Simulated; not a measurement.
```cif
data_structure
_symmetry_space_group_name_H-M 'P 1'
_symmetry_Int_Tables_number 1
_cell_length_a 4.9517
_cell_length_b 4.9517
_cell_length_c 4.8188
_cell_angle_alpha 90.000
_cell_angle_beta 90.000
_cell_angle_gamma 120.000
_cell_volume 102.32
loop_
_atom_site_label
_atom_site_type_symbol
_atom_site_fract_x
_atom_site_fract_y
_atom_site_fract_z
_atom_site_occupancy
Ga1 Ga 0.33333 0.66667 0.00000 1
Ga2 Ga 0.66667 0.33333 0.00000 1
P1 P 0.00000 0.00000 0.50000 1
As1 As 0.00000 0.00000 0.00000 1
```

Space group P6/mmm; a structure generated by program, which may or may not match a known phase.

These are results of an electronic-structure code, DFT PBE, scalar-relativistic, plane waves, PAW, not measurements.

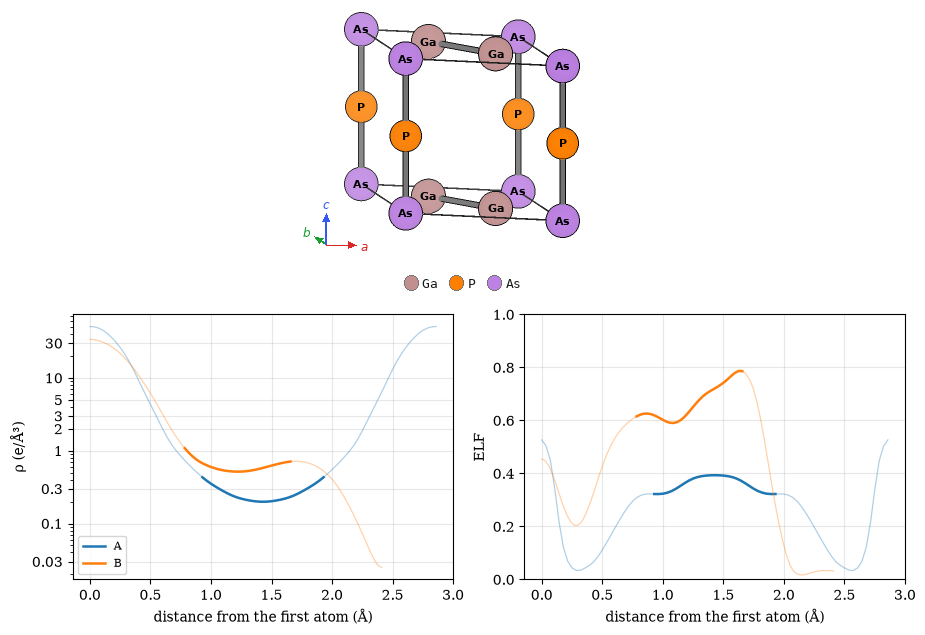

Ga₂AsP. Valence charge density (pseudo) and electron localisation function along straight lines between neighbouring atoms. Thin, pale parts lie inside the atomic spheres. The structure is drawn too.

Core electrons are frozen (PAW), and the valence fields are smoothed inside the atomic spheres.

Which curve belongs to which contact (As–P and Ga–Ga)? The first atom named is at distance zero.

Answer. Curve A: Ga–Ga (2.86 Å): ρ at the midpoint is about 0.2 e/Å³; the ELF is about 0.40 at the midpoint. Curve B: As–P (2.41 Å): the density is about 0.52 e/Å³ at the midpoint; the ELF peaks at about 0.80 between the atoms.

The PBE single point behind this (4 atoms in its input) took 94 s (wall time) on one thread of Intel Xeon Platinum 8259CL (Skylake/Cascade Lake), with a peak memory of 0.74 GiB. Launch command: `dft run input.yaml --threads 1 --pin off --max-ram 2560MiB --backend cpu --events-out ev --progress --plain --runs-dir out`. The host was shared with other jobs. The program was a development build.
